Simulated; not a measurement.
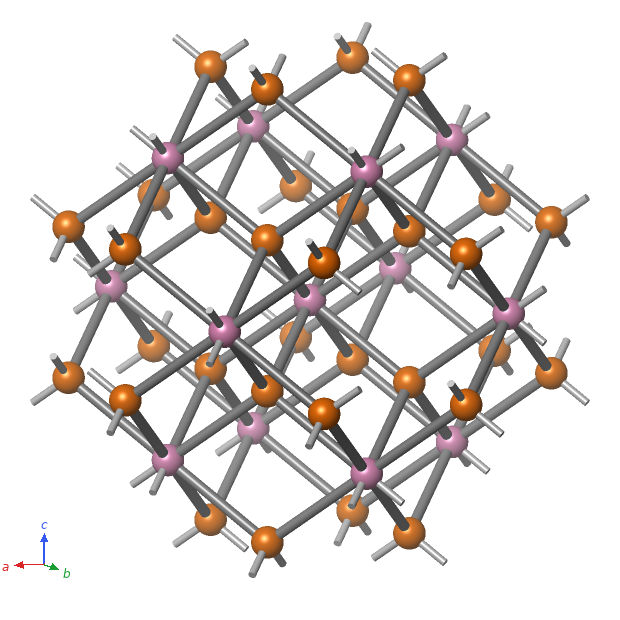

A cut-out of a periodic net derived from a crystal structure. Nodes are coloured by topological kind. Short stubs are edges that leave the cut-out.

Question: Classify the net: periodicity, connectivity, name.

Answer: A binodal (4,8)-connected, three-periodic net. It is the flu net, known from fluorite.

Question: Give point symbol and coordination sequence of each kind of node.

Answer: 4-connected node: 4^6, sequence 4, 22, 24, 82, 64, 182; 8-connected node: 4^12.6^12.8^4, sequence 8, 12, 48, 42, 128, 92.

The net was derived as follows. System MnBe₂ (space group Fm-3m, No. 225); source of the atomic positions: coordinates from a relaxation with the program, DFT PBE, scalar-relativistic, plane waves, PAW; the starting structure was generated, so it need not be a known form of this composition. Bonds are taken as Be–Mn below 2.5 Å. Atoms with one bond or none are removed and atoms with two bonds are replaced by edges, until no such atom is left. Be is a 4-connected node; Mn is an 8-connected node, in the ratio 2:1.

The PBE cell relaxation behind this (3 atoms in its input) took 46 s (wall time) on one thread of Arm Neoverse V2, with a peak memory of 0.42 GiB. Launch command: `dft run input.yaml --threads 1 --pin off --max-ram 2048MiB --backend cpu --events-out ev --progress --plain --runs-dir out`. The host was shared, and the program was a development build.
